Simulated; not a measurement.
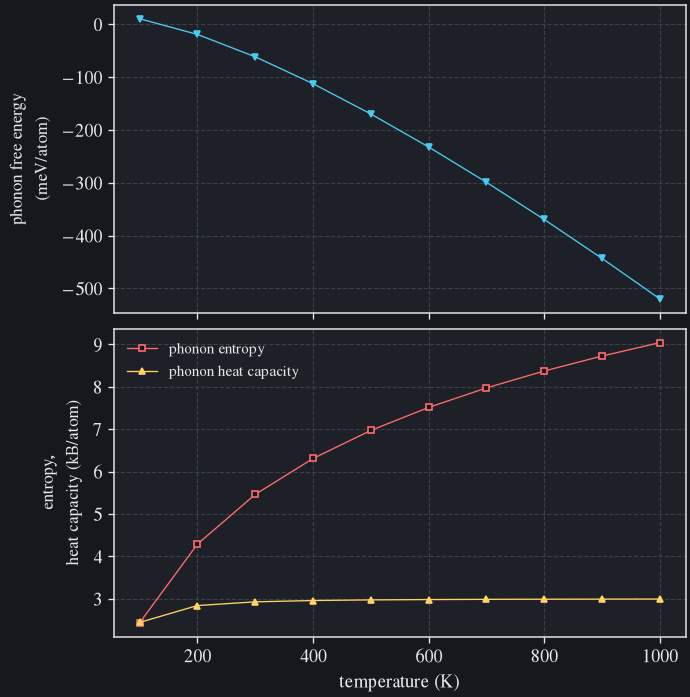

The figure shows the phonon free energy, phonon entropy and phonon heat capacity against temperature for ThSb, space group Fm-3m (No. 225) (cell built by us, not taken from a database).

Starting cell:
```cif
data_structure
_symmetry_space_group_name_H-M 'P 1'
_symmetry_Int_Tables_number 1
_cell_length_a 4.4511
_cell_length_b 4.4511
_cell_length_c 4.4511
_cell_angle_alpha 60.000
_cell_angle_beta 60.000
_cell_angle_gamma 60.000
_cell_volume 62.36
loop_
_atom_site_label
_atom_site_type_symbol
_atom_site_fract_x
_atom_site_fract_y
_atom_site_fract_z
_atom_site_occupancy
Th1 Th 0.50000 0.50000 0.50000 1
Sb1 Sb 0.00000 0.00000 0.00000 1
```

Method: plane-wave density functional theory, PAW datasets, Gaussian smearing 0.15 eV: harmonic lattice thermodynamics at fixed volume from displacements in the supercell given; kB is Boltzmann's constant. Level: PBEsol, no spin polarisation.

```tsv
setting	value
PAW set	soft_2
wave cutoff	420 eV
k mesh of unit cell	10×10×10
supercell	(2, 2, 2)
```

How does the phonon free energy vary with temperature?

Answer. It falls from 10 meV/atom at temperature 100 K to −520 meV/atom at 1000 K.

What does the phonon entropy do across the range?

Answer. It rises from 2.434 kB/atom at temperature 100 K to 9.039 kB/atom at 1000 K.

Caveats: a metal or a gap under 0.1 eV, low and unstable modes depend on mesh and smearing.

Timing: a run of the PBEsol phonon calculation behind this took 56 s (wall time) on 4 threads of AMD EPYC 7B13 (Zen 3), with a peak memory of 2.4 GiB. Launch command: `dft run input.yaml --threads 4 --pin off --max-ram 8192MiB --backend cpu --events-out ev --progress --plain --runs-dir out`. The host was shared with other jobs. The program was a development build.
